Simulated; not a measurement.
System: Bi₂S₃.

The calculation's input:

```
crystal:
  lattice:
    - [4.0558205679, 0.0, 0.0]
    - [-2.027910284, 3.512443645, 0.0]
    - [0.0, 0.0, 10.4018247393]
  atoms:
    - { symbol: Bi, position: [0.3333333333, 0.6666666667, 0.1806323156] }
    - { symbol: Bi, position: [0.6666666667, 0.3333333333, 0.8193676844] }
    - { symbol: S, position: [0.3333333333, 0.6666666667, 0.6813819034] }
    - { symbol: S, position: [0.6666666667, 0.3333333333, 0.3186180966] }
    - { symbol: S, position: [0.0, 0.0, 0.0] }
basis:
  ecutwfc: 420
kpoints:
  mp_grid: { grid: [6, 6, 2] }
  band_path:
    path:
      - [[0.0, 0.0, 0.0], [0.5, 0.0, 0.0], [0.33333333, 0.33333333, 0.0], [0.0, 0.0, 0.0], [0.0, 0.0, 0.5], [0.5, 0.0, 0.5], [0.33333333, 0.33333333, 0.5], [0.0, 0.0, 0.5]]
      - [[0.5, 0.0, 0.5], [0.5, 0.0, 0.0]]
      - [[0.33333333, 0.33333333, 0.5], [0.33333333, 0.33333333, 0.0]]
    npoints: 4
hamiltonian:
  xc: hse06
scf:
  occupations: { method: gaussian, width: 0.02 }
output:
  forces: true
  stress: true
  eigenvalues: true
  populations: true
  dos: { projected: true, de: 0.02 }
  bader: false
  write_density: true
  write_potential: true
  elf: true
  volumetric_format: npy
```

Launched as:

```sh
dft run input.yaml --threads 1 --pin off --max-ram 2560MiB --backend cpu --events-out ev --progress --plain --runs-dir out
```

Below, planes, directions and counts refer to the conventional cell (a = 4.06 Å, b = 4.06 Å, c = 10.40 Å, α = 90.00°, β = 90.00°, γ = 120.00°).

Space group P-3m1; a cell that goes back to a database of computed crystals (as listed there, or changed since), not necessarily the ambient phase; a generated structure, not necessarily the stable one; not relaxed (largest force 0.3 eV/Å).

These are results of an electronic-structure code, DFT HSE06, scalar-relativistic, plane waves, PAW, not measurements.

What can the converged valence pseudo-density and electron localisation function tell about the bonding?

Bi–S (2.75 Å): ρ is about 0.37 e/Å³ halfway; the ELF peaks at about 0.85 in the valence shell of S, 0.8 Å from its nucleus, and drops to about 0.30 between the two atoms.
Bi–S (3.00 Å): the density is about 0.22 e/Å³ at the midpoint; the ELF peaks at about 0.85 in the valence shell of S, 0.8 Å from its nucleus, and drops to about 0.25 between the two atoms.

Does the calculation give a band gap?

It is gapped, with a Kohn–Sham gap of 1.7 eV on the k-point mesh, an upper bound to the gap of this method.

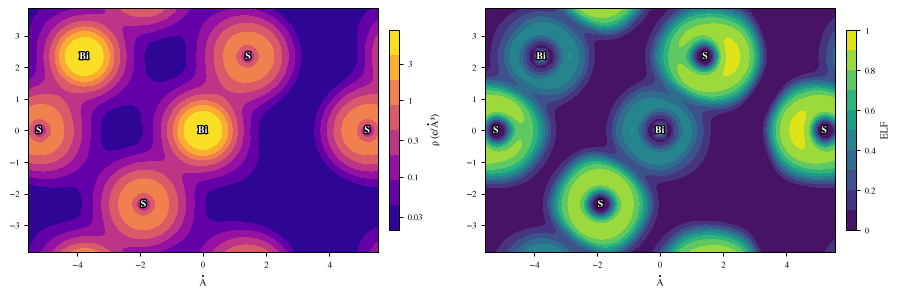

Computed valence pseudo-density and electron localisation function on the (110) plane of the conventional cell, in this order. 

In a PAW calculation such maps are meaningful between the atoms, not at the nuclei.

The HSE06 single point behind this (5 atoms in its input) took 21 min of wall time on one thread of Arm Neoverse V1, with a peak memory of 2.3 GiB. The host was shared, and the program was a development build.
